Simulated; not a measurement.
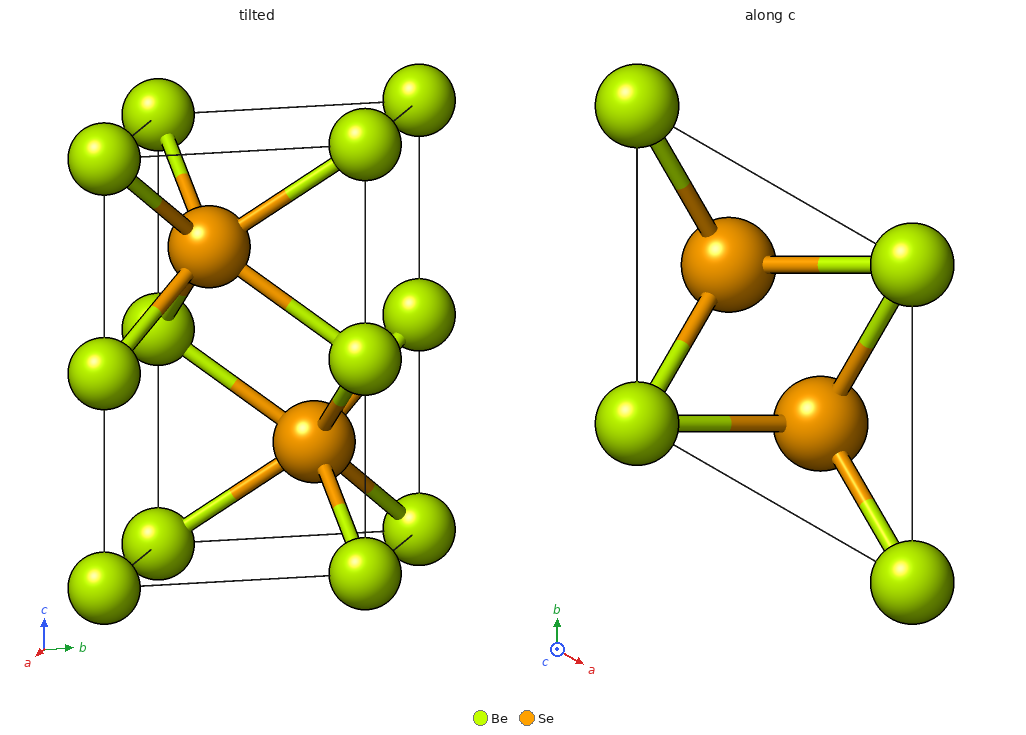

Ball-and-stick representation of a periodic structure, projected slightly off an axis and along the c axis. Thin lines show the conventional unit cell, with boundary atoms drawn in all their periodic places.

BeSe, nickel arsenide (NiAs) type, space group P6_3/mmc (No. 194), a = 3.515 Å, b = 3.515 Å, c = 5.550 Å, α = 90.00°, β = 90.00°, γ = 120.00°. Origin of the cell: a structure type filled with these elements by a generator (whether the compound takes this form wasn't checked). Earlier steps of the study, as a rule a relaxation of our own, may have changed the cell and positions, so they can lie some per cent off the listed ones. It went into a calculation with the program.

This one geometry was computed with an electronic-structure code (DFT, plane waves, PAW) at six levels of theory: r2SCAN, HSE06, LC-wPBE, LDA, PBE and r2SCANh. It was relaxed beforehand with r2SCAN.

**Which level gives the highest pressure at this volume, and what does that say about its equilibrium volume?**

Highest: r2SCAN (0.0 GPa) and PBE (0.2 GPa), which points to the largest equilibrium volume. Lowest, with the smallest volume: LDA (-4.6 GPa). Levels within 0.5 GPa of each other can't be told apart.

**How does the band gap change with the level of theory?**

PBE: a gap of 0.46 eV, indirect; LDA: a gap of 0.53 eV, indirect; r2SCAN: a gap of 0.76 eV, indirect; HSE06: a gap of 1.07 eV, indirect; r2SCANh: a gap of 1.23 eV, indirect; LC-wPBE: a gap of 5.49 eV, indirect.

**Collect the results in a table.**

| level | cutoff (eV) | k-mesh of the run's cell | gap (eV) | pressure (GPa) |
| --- | --- | --- | --- | --- |
| r2SCAN | 500 | 12×12×6 | 0.76 | 0.0 |
| HSE06 | 420 | 6×6×4 | 1.07 | -1.5 |
| LC-wPBE | 420 | 6×6×4 | 5.49 | -3.4 |
| LDA | 420 | 12×12×6 | 0.53 | -4.6 |
| PBE | 420 | 12×12×6 | 0.46 | 0.2 |
| r2SCANh | 500 | 6×6×4 | 1.23 | -0.5 |

Gaps are taken on the k-mesh, the band path or extra points of each run.

Wall-clock times with 4 atoms in the input: LDA single point, 3.9 s; PBE band structure, 4.5 s; r2SCAN single point, 9.3 s; LC-wPBE single point, 38 s; HSE06 single point, 74 s; r2SCANh single point, 1.7 min. They ran on 2 threads of Arm Neoverse V1. Launch command: `dft run input.yaml --threads 2 --pin off --max-ram 2211MiB --backend cpu --events-out ev --progress --plain --runs-dir out`. Each time covers all that its run computed. The hosts were shared, and the program was a development build.
